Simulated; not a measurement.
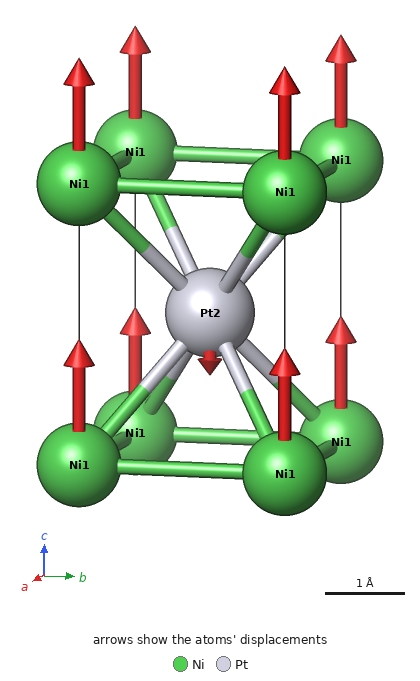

One vibrational mode of solid NiPt (a generated structure) at the zone centre. The red arrows give the relative displacements of the atoms. Style: ball-and-stick. Shown: the cell of the calculation, slightly off an axis.

All numbers below come from an electronic-structure code, DFT PBE, scalar-relativistic, plane waves, PAW. Set-up: plane-wave cutoff 420 eV; k-point mesh 20 × 20 × 16; occupations gaussian; smearing width 0.2 eV; collinear spin.

The frequencies depend somewhat on the k-mesh and the smearing.

Question: Describe the mode and give its frequency.

Answer: This is the A₂u mode at 231 cm⁻¹, the highest optical level, infrared-active by symmetry. The Ni sublattice moves against the Pt sublattice, along c; the kinetic energy is shared as Ni 77 %, Pt 23 %. In this calculation the crystal has no gap, so free carriers would screen its infrared response.

Time and hardware: the PBE phonon run behind this took 9.9 min of wall time on one thread of Intel Xeon Gold 6455B (Sapphire Rapids), with a peak memory of 2.2 GiB. The host was shared, so the time is rough. The program was a development build.
